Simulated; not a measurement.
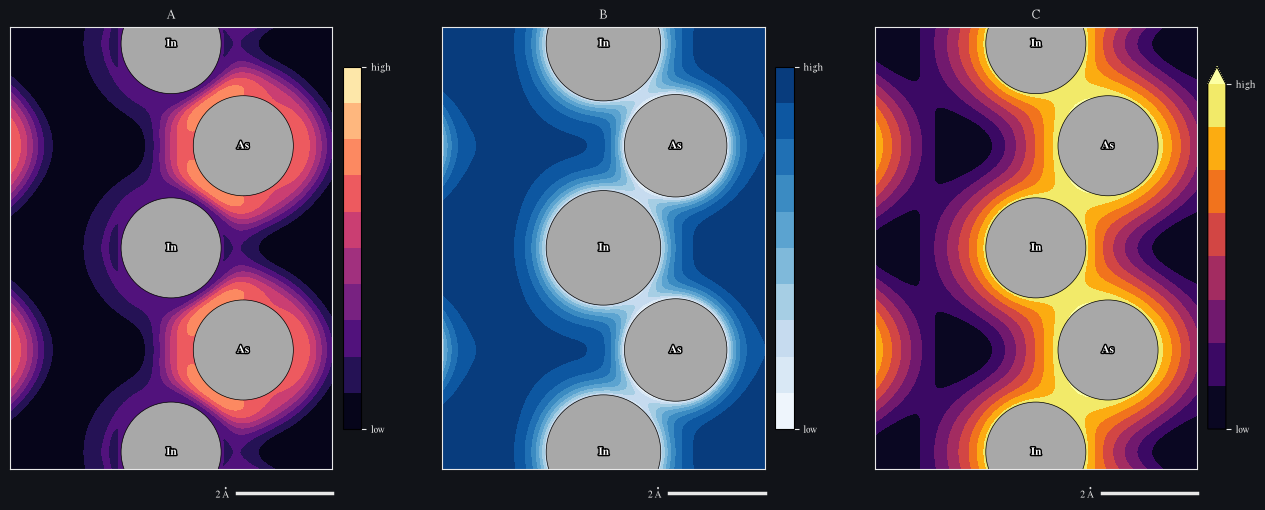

InAs: 3 fields on the (101) plane of the conventional cell, with unlabelled colour scales. Grey discs cover the atomic cores.

Space group F-43m; a generated structure, not necessarily the stable one.

Theory: DFT r2SCAN, spin-orbit coupling, plane waves, PAW.

Which field does each panel show? The fields are: electron localisation function, electrostatic potential energy of an electron and valence pseudo-density.

Answer. Panel A: electron localisation function. Panel B: electrostatic potential energy of an electron (low next to the atoms, rising into the space between them). Panel C: valence pseudo-density. From the grid: In–As (2.62 Å): the density is about 0.42 e/Å³ at the midpoint; the ELF peaks at about 0.75 between the atoms (a shared electron pair).

The r2SCAN single point with spin-orbit coupling behind this (2 atoms in its input) took 9.6 s of wall time on 4 threads of Intel Xeon Platinum 8259CL (Skylake/Cascade Lake), with a peak memory of 0.86 GiB. The host was shared, and the program was a development build.
